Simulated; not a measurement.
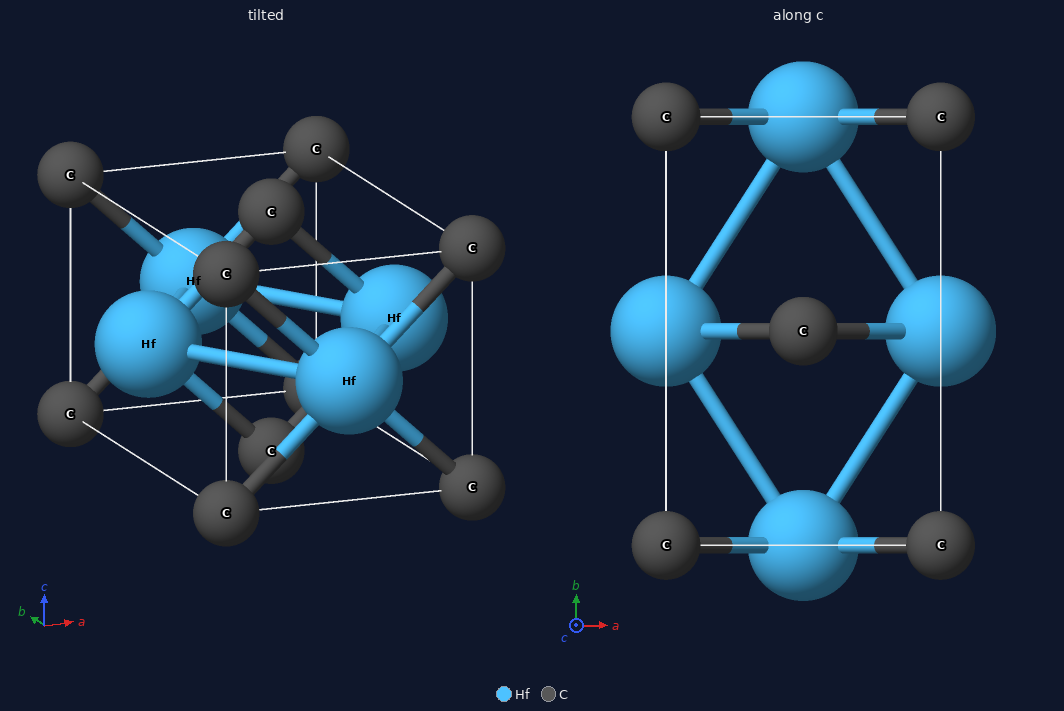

The figure gives a ball-and-stick picture of the atoms, viewed slightly off an axis and along the c axis. The frame is the conventional unit cell; atoms at its boundary are shown with their periodic copies. Cell: a = 3.33 Å, b = 5.21 Å, c = 3.11 Å, α = 90.00°, β = 90.00°, γ = 90.00°.

It goes back to a structure type filled with these elements by a generator (whether the compound takes this form wasn't checked). Earlier steps of the study may have refined or changed the cell and positions. It was run through an electronic-structure code as a DFT input.

Q: What structure is drawn here?

A: The stoichiometry is HfC. It belongs to space group Cmmm (No. 65) and has a base-centred orthorhombic lattice. One cell contains 2 Hf, 2 C, 4 atoms in all. The neighbours of Hf are six Hf and four C (about 3.1 Å to Hf, 2.3 Å to C). Each C is bonded to four Hf in a square planar arrangement at about 2.3 Å. Some metal-metal contacts may not be counted. The bonds build a three-dimensional framework.

Theory: DFT PBE, scalar-relativistic, plane waves, PAW. Numerical settings: a basis cut at 420 eV, k-points about 0.11 Å⁻¹ apart, Gaussian smearing of 0.1 eV, no spin polarisation.

Q: Does it come out as a metal, or with a gap?

A: No gap: in this calculation bands cross the Fermi level.

Q: What charge does Bader's analysis assign to each element?

A: Hf +1.72 e; C -1.72 e.

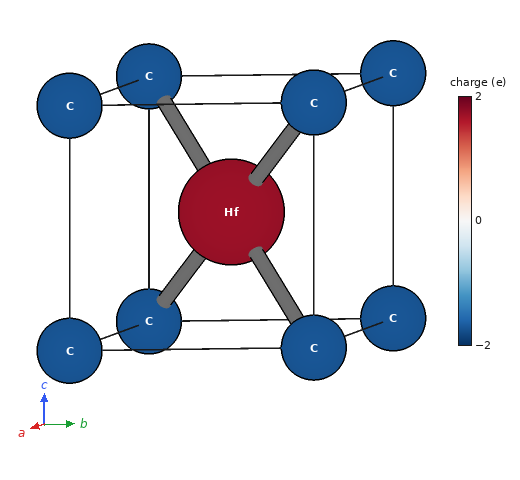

The atoms coloured by those charges. The run's cell of 2 atoms is drawn, so axes and origin can differ from the first picture.

Q: Is this an equilibrium geometry for the method given?

A: Yes. All forces vanish to within 0.01 eV/Å. The pressure is 0.0 GPa, close to zero.

Timing: the PBE single point behind this (2 atoms in its input) took 92 s of wall time on one thread of Arm Neoverse V1, with a peak memory of 0.93 GiB. Launch command: `dft run input.yaml --threads 1 --pin off --max-ram 2560MiB --backend cpu --events-out ev --progress --plain --runs-dir out`. The host was shared, and the program was a development build.
